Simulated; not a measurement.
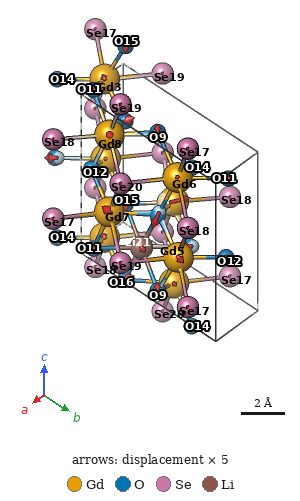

A relaxation of a defect cell of composition LiGd8Se4O8. The starting structure is drawn faded, the final one solid; red arrows show the displacements, magnified 5 times.

Style: ball-and-stick. Shown: the cell of the calculation (origin shifted), slightly off an axis.

Atoms near the defect were shaken at random by about 0.05 Å in each direction, so part of the fall in energy undoes that.

These are results of an electronic-structure code, DFT PBEsol+U, scalar-relativistic, plane waves, PAW, not measurements. Set-up: plane-wave cutoff 420 eV; k-point mesh 2 × 2 × 2; occupations gaussian; smearing width 0.02 eV; U Gd 6.0 eV; collinear spin; atoms relaxed in a fixed cell; force threshold 0.03 eV/Å; at most 40 steps.

What happened in the run?

Answer. A Gd atom moves most: 0.22 Å along [−2 3 2]. By element the largest moves are Gd 0.22 Å, O 0.19 Å, Li 0.09 Å, Se 0.03 Å. The cell doesn't change. Some distances before and after: Gd–Gd 3.428 → 3.754 Å, Gd–Se 3.168 → 2.928 Å, Gd–Li 2.531 → 2.736 Å, Gd–O 2.097 → 2.296 Å. Among the angles between lasting bonds that change: Gd–O–Gd 110.3° → 119.5°, Gd–O–Gd 110.6° → 119.4°, Gd–O–Gd 107.7° → 99.4°. After 7 geometry steps the energy has fallen by 1.193 eV per cell of the calculation. The largest force component goes from 3.1 to 0.004 eV/Å.

Limits of the set-up: the k-point mesh is coarse for a cell with partly filled bands; the periodic images lie only 6.8 Å apart, so the values are limited by the cell's size.

Time and hardware: the PBEsol+U relaxation behind this (21 atoms in its input) took 63 s (wall time) on 8 threads of Intel Xeon 6975P-C (Granite Rapids), with a peak memory of 2.9 GiB. Launch command: `dft run input.yaml --threads 8 --pin off --max-ram 14336MiB --backend cpu --events-out ev --progress --plain --runs-dir out`. The host was shared, so the time is rough. The program was a development build.
